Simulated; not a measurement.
System: Cs, space group Pm-3m (No. 221).

Structure:
```
CELL_PARAMETERS angstrom
5.03448 0.00000 0.00000
0.00000 5.03448 0.00000
0.00000 0.00000 5.03448
ATOMIC_POSITIONS crystal
Cs 0.00000 0.00000 0.00000
```

How it was computed, with an electronic-structure code: plane-wave DFT, scalar-relativistic PAW made under PBE with cores redone for the functional, no dispersion; the given relaxed cell is scaled uniformly, energy at zero smearing counts from the unscaled cell, pressure at the given Fermi-Dirac smearing is positive in compression. Level: PBE, no spin polarisation.

wave cutoff 420 eV; smearing width 0.1 eV; k mesh 7×7×7.

V(given) is 127.60 Å³/atom; the printed pressures vanish at a volume slightly off the minimum of the energy fit, as a finite basis (Pulay stress) and smearing make them.

Describe the result: the energy change per atom and pressure against V/V(given). The V/V(given) takes the values 0.88, 0.92, 0.96, 1.00, 1.04, 1.08, 1.12.

A third-order Birch–Murnaghan fit gives V0 = 129.01 Å³/atom, B0 = 1.58 GPa and B′ = 3.7. The energy change per atom is 13.17 meV at V/V(given) 0.88 and 6.22 meV at 1.12; the lowest computed point is at V/V(given) 1.00 (0.00 meV), in a single well. The pressure falls from 0.25 GPa at V/V(given) 0.88 to −0.13 GPa at 1.12, and changes sign near 1.01.

```csv
V/V(given),energy change per atom (meV),pressure (GPa)
0.88,13.17,0.25
0.92,5.90,0.16
0.96,1.68,0.08
1.00,0.00,0.01
1.04,0.43,-0.05
1.08,2.60,-0.09
1.12,6.22,-0.13
```

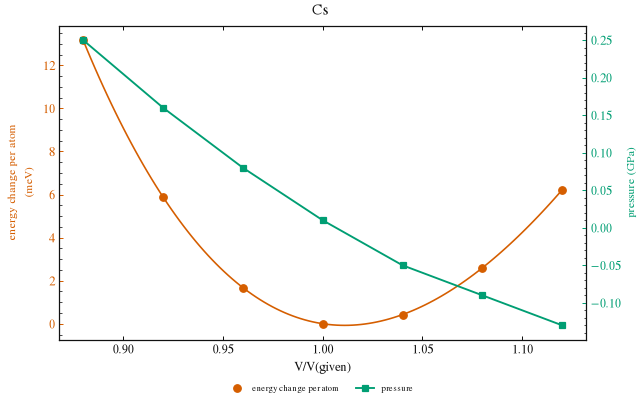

Cost: 7 timed runs behind this (PBE equation of state) took 1.6 to 2.8 s of wall time each (median 2.4 s), on one thread (processor not recorded). The program was a development build.
